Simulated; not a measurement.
## GdSe: band-structure calculation

The run: band-structure calculation of GdSe (Fm-3m, 4 atoms in the cell). Method and program: DFT PBE+U, scalar-relativistic, plane waves, PAW, Ueff = 6 eV on Gd f, spin-polarised.

Figures and captions count atoms from 1; the log counts them from 0 in places.

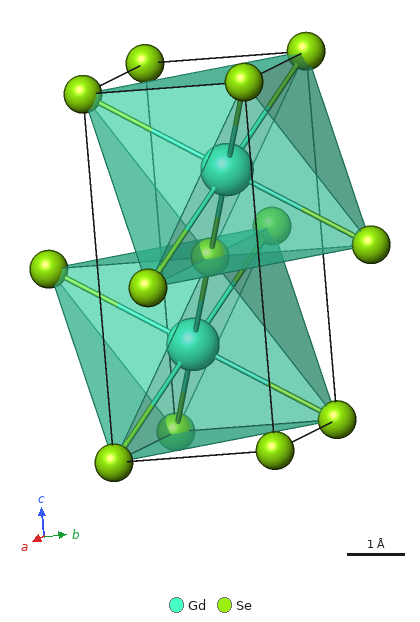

Figure 1. The structure as given in the input (polyhedral view of the reduced cell, seen slightly off an axis; polyhedra are completed across the faces of the cell).

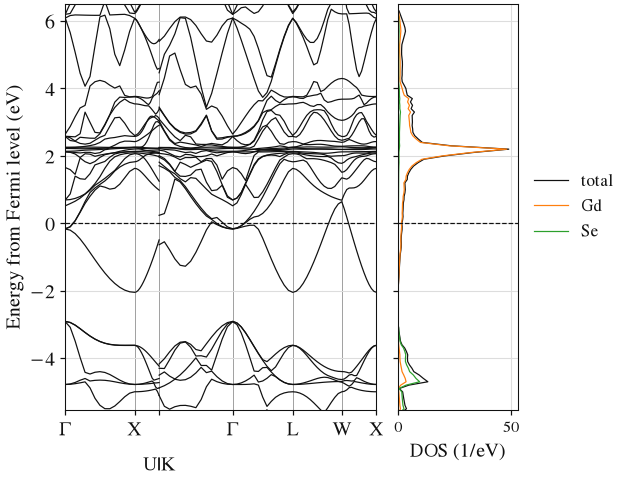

Figure 2. Band structure along Γ–X–U|K–Γ–L–W–X and density of states (projected on Löwdin-orthogonalised atomic shells), with energies from the Fermi level. Bands cross the Fermi level: a metal at this level of theory.

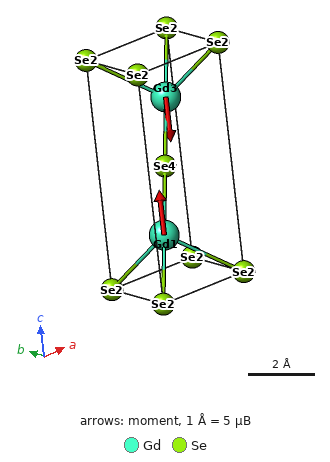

Figure 3. Magnetic moments of the sites as red arrows (ball-and-stick view of the reduced cell, seen slightly off an axis; atoms are numbered from 1 in the order of the input); small moments hardly show. The run is collinear, so the axis drawn is arbitrary. Site moments: Gd1 (7.13 μB); Gd3 (−7.13 μB). They are counted near the atoms and needn't add up to the moment of the cell.

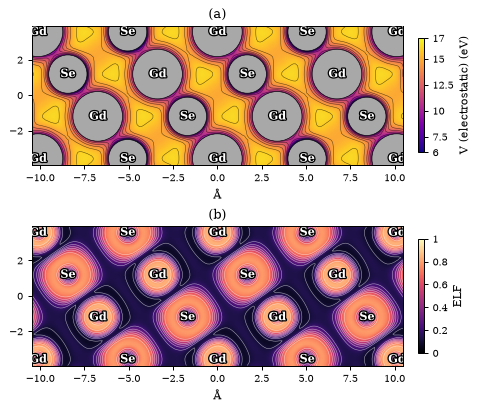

Figure 4. (a) electrostatic potential energy of an electron; (b) ELF on the (110) plane of the conventional cell of the magnetic structure. Grey discs, where drawn, cover atomic cores. Atoms in the plane: Gd and Se. Gd–Se (2.92 Å): the ELF peaks at about 0.80 in the valence shell of Se, 0.8 Å from its nucleus, and drops to about 0.10 between the two atoms (no shared pair; the contact is polar). The strong features right at Gd lie inside the PAW spheres (semicore, d or f shells) and say nothing about bonding. Outside the cores the potential energy rises away from the atoms and is highest about 2.5 Å from the nearest atoms; outside the discs it spans about 9 eV, and its zero is arbitrary. Core electrons are frozen (PAW), so the fields are smoothed inside the atomic spheres.

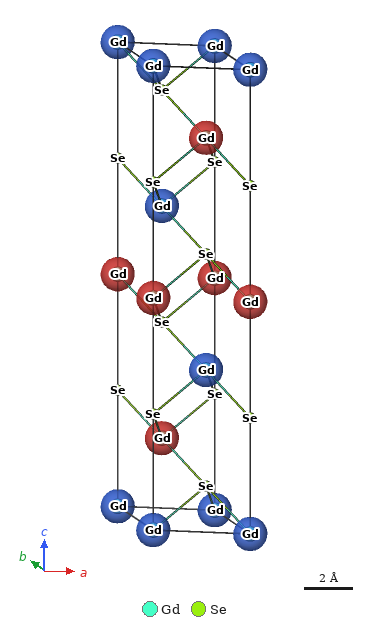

Figure 5. Isosurfaces of the magnetisation density (up minus down) at +1 (red) and −1 e/Å³ (blue), seen slightly off an axis. Sticks mark near contacts. The outline is the cell set on symmetry axes of the magnetic structure. The cell of the calculation (4 atoms) carries 0.0 μB net.

These pictures come from the run below.

### Input
```yaml
crystal:
  lattice:
    - [0.0, 2.922559037, 2.922559037]
    - [2.922559037, 0.0, 2.922559037]
    - [5.8451180741, 5.8451180741, 0.0]
  atoms:
    - { symbol: Gd, position: [0.5, 0.5, 0.25], spin: 7.85 }
    - { symbol: Se, position: [0.0, 0.0, 0.0] }
    - { symbol: Gd, position: [0.5, 0.5, 0.75], spin: -7.85 }
    - { symbol: Se, position: [0.0, 0.0, 0.5] }
basis:
  ecutwfc: 420
  ecutrho_ratio: 4
kpoints:
  mp_grid: { grid: [8, 8, 4] }
  band_path:
    path:
      - [[0.0, 0.0, 0.0], [0.5, 0.0, 1.0], [0.625, 0.25, 1.25]]
      - [[0.375, 0.375, 1.5], [0.0, 0.0, 0.0], [0.5, 0.5, 1.0], [0.5, 0.25, 1.5], [0.5, 0.0, 1.0]]
    npoints: 14
hamiltonian:
  xc: pbe
  hubbard: { sites: [{ species: Gd, l: f, u_eff: 6.0 }] }
scf:
  occupations: { method: gaussian, width: 0.05 }
  lower_state_search: "off"
  n_extra_bands: 30
output:
  forces: true
  stress: true
  eigenvalues: true
  populations: true
  hubbard: { sites: [{ species: Gd, l: f }] }
  dos: { projected: true, de: 0.02, nscf_kmesh: { grid: [12, 12, 6] } }
  bader: true
  write_density: true
  write_potential: true
  elf: true
  volumetric_format: npy
magnetization:
  spin_polarized: true
checkpoint:
  read: start.run
  write: ck
  compress: false
  write_wavefunctions: false
  write_every: 100000
```

Run as:
```bash
dft run input.yaml --threads 2 --pin off --max-ram 2662MiB --backend cpu --events-out ev --progress --plain --runs-dir out
```

### What the program printed
```
Warning: checkpoint.read: spin seed differs: saved fa557964ca21…, current 227a2f2255a7…; the loaded state replaces the seed-built initial guess (but the starting_ns of a DFT+U solve that opens without the state's occupation matrices), so the run may converge into the producing seed's basin, or, where the symmetry group that follows from this deck's starting moments and starting_ns does not hold the saved magnetisation, lose that magnetisation at its first build. Where atoms have moved since the state was saved, this difference can also decide whether moments are moved with them. A self-consistent run of this deck without the state starts from its starting moments and, under a DFT+U term, its starting_ns
Gd: projections on atomic orbitals take those of the free atom [Kr 4d10] 4f7 5s2 5p6 5d1 6s2, of charge +0.00 (hamiltonian.pseudopotentials.projection_atoms); the dataset's partial waves leave at most 2.5e-4 of an orbital's norm unspanned inside its sphere
Se: projections on atomic orbitals take those of the free atom [Ar] 3d10 4s2 4p4, of charge +0.00 (hamiltonian.pseudopotentials.projection_atoms); the dataset's partial waves leave at most 2.3e-6 of an orbital's norm unspanned inside its sphere
scf.n_extra_bands = 30 over 34 filled bands (N_el = 68.0): the run solves 64 bands
Engine: dft, aarch64-unknown-linux-gnu
Pseudopotentials: kind: paw
Pseudopotential: Gd, paw, valence charge 18, recommended cutoff 420 eV (normal), Gd.paw
Pseudopotential: Se, paw, valence charge 16, recommended cutoff 420 eV (normal), Se.paw
Functional definition: PBE
  parameter kappa = 0.804
  parameter beta = 0.06672455060314922
  exchange = pbe_x(kappa = kappa, mu = beta*pi^2/3)
  correlation = pbe_c(beta = beta)
Crystal: 4 atoms, lattice volume = 99.850 Å³
Basis set: ecut = 420 eV, 1919 PW (Γ), exchange–correlation on 60×60×120 points (8 copies of the dense FFT grid, shifted against one another)
Bands: 64, of which v1, the nominal top of the filled ones, is band 34 counted from 1 (33 counted from 0)
Symmetry: 12 space group operations
Space group: R-3m (ITA 166), of the structure as read, at distance tolerance 4.6e-5 Å
Magnetic group: BNS 166.102 (UNI 1332), of the structure as read, at distance tolerance 4.6e-5 Å
k-points: 35 of 256
Non-local potential: Gd, projectors of the file, l = 0: 3, l = 1: 2, l = 2: 2, l = 3: 3
Non-local potential: Se, projectors of the file, l = 0: 2, l = 1: 2, l = 2: 3, l = 3: 1
PAW form: soft (Blöchl's): semilocal exchange-correlation on the pseudo side does not see the compensation charge
PAW one-centre angular grid: Gd, 590 points (default); XC on 64 Gauss nodes
PAW one-centre angular grid: Se, 590 points (default); XC on 64 Gauss nodes
Initial density: read from a saved state, or passed on in memory by an earlier SCF of this step, an earlier step, the calling program or the single point that the run made first
Stability of the state it starts from, as read at its close in the collinear treatment: not read, because at the end of the SCF the Hubbard occupations were still held fixed (held_rows); its run was given moments
Starting moments: Σ|m| = 15.7 μB on 2 of 4 sites; this step starts from the density that it was given
Initial wavefunctions: pseudopotential atomic-orbital guess
Functional: x = pbe(κ = 0.804, μ = 0.2195149727645171), c = pbe(β = 0.06672455060314922)
the translation (0, 0, 0.5) carries every atom to within crystal.symmetry.tolerance of an atom of its element with the starting moment reversed, but both spin channels are solved: the run starts from a saved state that isn't shown to keep it, or this solve from the single point that its walk made first
iter 1 solved again at ethr=2.12e-9 eV; its pass at ethr=3.10e-3 eV (dr2=1.44e-6 eV) is discarded
SCF iter   1: F=—  HF=-29609.431324 eV  |F-HF|=—  |Δ(HF+E_count)|=         —  Δρ=3.66e-8 (↑3.66e-8 ↓3.59e-8)  dr2=2.17e-12  dr2_m=4.34e-14  M=0.000 μB ∫|m|=14.823 μB  β_m=0.30  ethr=2.12e-9  ⟨swp⟩=4.8  Hψ=36062  notcnv=0
eigensolver tolerance schedule: the retry pair's looser diagonalisation over-reported the residual by 665009.84 of it (diagonalisation noise at 0.83 of the residual, at the tolerance the schedule requests for it); recorded, not acted on — ethr = c·dr2/N_el stays at c = 1.0e-1
preconditioner: auto → Resta (q_TF=auto, 2.559 Å⁻¹)  ε∞=3.0  [insulator: Δε(μ)=0.079 eV  Ē_g=17.405 eV  σ=0.050 eV  W_gap=0.61  n_scr=28 (ndim 8)  ℏωp=24.6 eV  f_vac=0.000  D(μ)=1.61/eV (n_scr^D=2)  ε∞_Penn≈3.0]
spin=Collinear: Resta preconditioning applied to the charge; magnetization (m = ρ↑ − ρ↓) channel mixes plain (no charge-response kernel on spin).
SCF iter   2: F=-29609.431324 eV  HF=-29609.431324 eV  |F-HF|=5.82e-11  |Δ(HF+E_count)|=   1.17e-7  Δρ=9.40e-9 (↑9.40e-9 ↓9.17e-9)  dr2=1.49e-13  dr2_m=1.25e-14  M=0.000 μB ∫|m|=14.823 μB  ethr=1.00e-12  ⟨swp⟩=11.5  Hψ=23307  notcnv=0
SCF 1 converged in 2 iterations: F = -29609.431324 eV  dr2 = 1.49e-13
  greatest PAW one-centre occupation: 1.000 electrons in one spin orbital (limit 2), on the Se atom at site 3 (counted from 0), in its partial waves of l = 2
NSCF: frozen V_eff on 86 k-points
the translation (0, 0, 0.5) carries every atom to within crystal.symmetry.tolerance of an atom of its element with the starting moment reversed, but both spin channels are solved: the SCF whose density it solves on was not solved under it
NSCF: frozen V_eff on 98 k-points
the translation (0, 0, 0.5) carries every atom to within crystal.symmetry.tolerance of an atom of its element with the starting moment reversed, but both spin channels are solved: the SCF whose density it solves on was not solved under it
SCF converged after 2 iterations
Magnetization: 0.0000 μB (34.0000 up, 34.0000 down)
Absolute magnetization: 14.8245 μB (∫|ρ↑−ρ↓|, with the PAW one-centre terms)
Spin contamination: 7.1914 ħ² per cell (⟨S²⟩ above its minimum at these occupations)
Per-site moments (μB) at R_I (Å): [(7.134540252637432, 1.205555602769375), (-2.4890849615653814e-9, 1.205555602769375), (-7.134540238682652, 1.2055556027693746), (-2.489085207648358e-9, 1.2055556027693746)]
Free energy (F): -29609.431324 eV
Harris-Foulkes:  -29609.431324 eV  (|F-HF|=5.82e-11)
Internal energy: -29609.429310 eV  (E = F + TS)
E sigma→0 (E₀):  -29609.430317 eV
Entropy (-TS):   -0.002014 eV (-0.504 meV/atom)
Fermi energy:    13.927821 eV
--- Per-component energies (eV) ---
  E_band       = -725.737931
  E_kinetic    = 1051.852712
  E_local      = -8447.899287  (includes V_loc(G=0)·N_el)
  E_nonlocal   = -622.256505
  E_hartree    = 3903.537760
  E_xc         = -680.609626
  E_vxc        = -709.844585  (∫ρ·V_xc dr)
  E_hubbard    = 0.225584  (on-site DFT+U / exact-exchange correction)
  E_vhub       = -41.740392  (the Hubbard potential's part of the band-sum identity)
  E_paw        = -16716.874616  (= ΣΔE_a)
  E_vpaw       = 237.075787  (= ΣTr[D̂ρ^β])
  E_aug_tail   = -0.001207  (compensation charges beyond the density's cutoff)
  E_ewald      = -8097.404125
  E_smearing   = -0.002014  (= −TS)
  E_closure    = -0.000000  (closes the sum)
  Σ components = -29609.431324   (vs F -29609.431324, Δ=0.00e0)
--- Forces (eV/Å), atoms counted from 1 ---
  atom   1  Gd     0.00000000    -0.00000000     0.00000000
  atom   2  Se    -0.00000001    -0.00000001     0.00000001
  atom   3  Gd     0.00000000    -0.00000000    -0.00000000
  atom   4  Se     0.00000001     0.00000001    -0.00000001
  max |Σ_I F_I| component: 8.27e-25 eV/Å
--- Stress (GPa, compression-positive) ---
       -0.000072      -0.031662       0.031662
       -0.031662      -0.000072       0.031662
        0.031662       0.031662      -0.000072
  P = ⅓ Tr σ = -0.0001 GPa (-0.001 kbar)
--- Band table (eV; the first three rows and the last of 70) ---
  k-point 0 ↑: bands = ["-34.9709", "-34.9709", "-34.9709", "-34.9709", "-34.9607", "-34.9607", "-34.9606", "-34.9606", "-34.9605", "-34.9604", "-32.5248", "-29.3675", "-9.9987", "-9.8554", "-9.8554", "-7.6750", "-7.5151", "-7.5151", "-0.9882", "0.0484", "4.7592", "4.7592", "4.7722", "4.7934", "4.8021", "4.8021", "4.8237", "7.3289", "9.1470", "9.1470", "11.0100", "11.0184", "11.0184", "13.7600", "13.7600", "13.7677", "14.4483", "14.6209", "14.6209", "15.5828", "16.0474", "16.0474", "16.0657", "16.1487", "16.1809", "16.1809", "16.5033", "16.5101", "16.5101", "16.5743", "20.0182", "20.0182", "20.1255", "20.1255", "20.4276", "22.5316", "24.9371", "24.9371", "26.4667", "26.5696", "26.5696", "26.6120", "27.4136", "28.0899"]
  k-point 1 ↑: bands = ["-34.9709", "-34.9709", "-34.9709", "-34.9709", "-34.9607", "-34.9607", "-34.9606", "-34.9606", "-34.9605", "-34.9605", "-32.5248", "-29.3675", "-9.9950", "-9.8554", "-9.8554", "-7.6851", "-7.5152", "-7.5152", "-0.8463", "-0.1155", "4.7582", "4.7582", "4.7636", "4.7877", "4.8021", "4.8021", "4.8237", "7.7202", "9.3289", "9.3289", "10.1421", "10.5937", "10.5937", "13.8256", "13.9988", "13.9988", "14.9647", "15.2277", "15.2277", "15.4008", "15.8141", "15.8141", "16.0638", "16.1487", "16.1879", "16.1879", "16.2615", "16.2615", "16.3006", "17.5275", "18.7999", "18.7999", "21.0248", "21.3972", "21.3972", "21.6007", "24.7513", "25.4556", "25.4556", "25.7287", "25.8346", "25.8346", "27.9122", "27.9122"]
  k-point 2 ↑: bands = ["-34.9709", "-34.9709", "-34.9709", "-34.9709", "-34.9606", "-34.9606", "-34.9606", "-34.9606", "-34.9605", "-34.9605", "-32.5248", "-29.3675", "-9.9912", "-9.8554", "-9.8554", "-7.6951", "-7.5152", "-7.5152", "-0.5189", "-0.4643", "4.7528", "4.7573", "4.7573", "4.7857", "4.8021", "4.8021", "4.8237", "8.6188", "8.9181", "9.7442", "9.7442", "9.9835", "9.9835", "13.8613", "14.3605", "14.3605", "14.5672", "15.2528", "15.2528", "15.8201", "15.8201", "16.0798", "16.1431", "16.1431", "16.1487", "16.1768", "16.9975", "16.9975", "17.0649", "17.2093", "17.2769", "17.2769", "21.5291", "21.7694", "23.3850", "23.3850", "23.4191", "23.4191", "23.6126", "23.8903", "27.0781", "27.0781", "27.2638", "27.2638"]
  k-point 34 ↓: bands = ["-34.9716", "-34.9712", "-34.9709", "-34.9709", "-34.9606", "-34.9606", "-34.9606", "-34.9606", "-34.9604", "-34.9603", "-32.5160", "-29.3558", "-10.0130", "-9.9591", "-9.9295", "-7.7426", "-7.6606", "-7.5848", "-0.2071", "-0.1796", "4.7727", "4.7804", "4.7887", "4.7955", "4.8010", "4.8042", "4.8117", "8.3084", "8.3461", "9.2645", "9.3216", "9.3251", "9.3483", "14.5574", "14.9594", "14.9792", "15.1775", "15.9872", "16.0046", "16.0339", "16.0769", "16.1252", "16.1833", "16.1970", "16.4657", "16.6764", "17.1024", "17.1205", "17.8511", "18.3755", "20.0919", "20.1605", "21.1568", "21.2177", "21.3787", "21.6543", "22.8384", "22.9757", "24.3518", "24.6516", "25.6033", "25.7646", "28.3580", "28.3946"]
Occupation matrices written to [file]
--- Löwdin populations: 4 sites ---
  site symbol       q [e]    m [muB]
     0     Gd     17.7291     7.4009
     1     Se     16.2125    -0.0000
     2     Gd     17.7291    -7.4009
     3     Se     16.2125    -0.0000
  spilling = 0.001717 (of n_electrons = 68.000000)
--- Bader charges: 4 sites ---
  site symbol  charge [e]  shift [e]    m [muB]
     0     Gd      1.4968     0.0000     7.2612
     1     Se     -1.4968     0.0000     0.0000
     2     Gd      1.4968     0.0000    -7.2612
     3     Se     -1.4968     0.0000     0.0000
  estimated error of the sums over rays = 5.6e-4 e
--- Occupation matrices: 2 shells (run DFT+U table (all-electron-ortho-atomic); ε = 6.13e-4) ---
  Gd0 f_4F: site group Oh (m-3m); on the run's cell D3d (-3m)
  Gd0 f_4F up     Tr n = 6.9971  λ = 0.999 0.999 0.999 1.000 1.000 1.000 1.000  [7× z3 0.14 (T1u 0.43) T1u(0.43)/Eu(0.57)]
  Gd0 f_4F dn     Tr n = 0.0349  λ = 0.002 0.003 0.004 0.004 0.007 0.007 0.008  [xyz 1.00 (A2u 1.00) A2u(1.00)/A2u(1.00) | z(x2-y2) 0.33 (T2u 1.00) T2u(1.00)/A1u(1.00) | 2× z(x2-y2) 0.32 (T2u 0.97) T2u(0.97)/Eu(1.00) | 2× z3 0.32 (T1u 0.97) T1u(0.97)/Eu(1.00) | z3 0.33 (T1u 1.00) T1u(1.00)/A2u(1.00)]
  Gd2 f_4F: site group Oh (m-3m); on the run's cell D3d (-3m)
  Gd2 f_4F up     Tr n = 0.0349  λ = 0.002 0.003 0.004 0.004 0.007 0.007 0.008  [xyz 1.00 (A2u 1.00) A2u(1.00)/A2u(1.00) | z(x2-y2) 0.33 (T2u 1.00) T2u(1.00)/A1u(1.00) | 2× z(x2-y2) 0.32 (T2u 0.97) T2u(0.97)/Eu(1.00) | 2× z3 0.32 (T1u 0.97) T1u(0.97)/Eu(1.00) | z3 0.33 (T1u 1.00) T1u(1.00)/A2u(1.00)]
  Gd2 f_4F dn     Tr n = 6.9971  λ = 0.999 0.999 0.999 1.000 1.000 1.000 1.000  [7× z3 0.14 (T1u 0.43) T1u(0.43)/Eu(0.57)]
  Tr n, λ and their labels are of the run-group-symmetrised matrices; stabiliser: 24 of 48 elements of G0×{1,Θ} (closed), max defect 9.2e-10 at τ = 1.3e-4
```

### File populations.tsv
```
# site	symbol	l	j	q_up	q_dn
# orbitals = lowdin
# n_electrons = 68.000000
# spilling = 0.001717
# projection_atom_Gd: [Kr 4d10] 4f7 5s2 5p6 5d1 6s2
# projection_atom_Se: [Ar] 3d10 4s2 4p4
0	Gd	0_5S	-	0.989134	0.991272
0	Gd	0_6S	-	0.216027	0.188808
0	Gd	1_5P	-	2.994880	2.991013
0	Gd	2_5D	-	1.367142	0.952358
0	Gd	3_4F	-	6.997780	0.040653
1	Se	0_4S	-	0.827667	0.827667
1	Se	1_4P	-	2.278669	2.278669
1	Se	2_3D	-	4.999934	4.999934
2	Gd	0_5S	-	0.991272	0.989134
2	Gd	0_6S	-	0.188808	0.216027
2	Gd	1_5P	-	2.991013	2.994880
2	Gd	2_5D	-	0.952358	1.367142
2	Gd	3_4F	-	0.040653	6.997780
3	Se	0_4S	-	0.827667	0.827667
3	Se	1_4P	-	2.278669	2.278669
3	Se	2_3D	-	4.999934	4.999934
```

### Summary

| quantity | value |
| --- | --- |
| outcome | converged |
| space group (tolerance 0.01 Å) | Fm-3m (225) |
| electrons treated | 68 |
| free energy | −29609.4313 eV |
| Fermi energy | 13.928 eV |
| gap on the k-point mesh | none (metallic) |
| net moment of the cell | 0.00 μB |
| integrated absolute moment | 14.82 μB |
| pressure | 0.00 GPa |
| largest force (length of the vector) | under 0.001 eV/Å |
| hardware | 2 threads of Arm Neoverse V2, 24 GiB of memory available, shared host |
| wall time | 51 s (CPU time 1.7 min) |
| peak memory | 1.1 GiB |

### Remarks

The program warns: the state was not tested for a lower one. DFT+U on an f shell has many self-consistent states, and spin–orbit coupling is left out here.
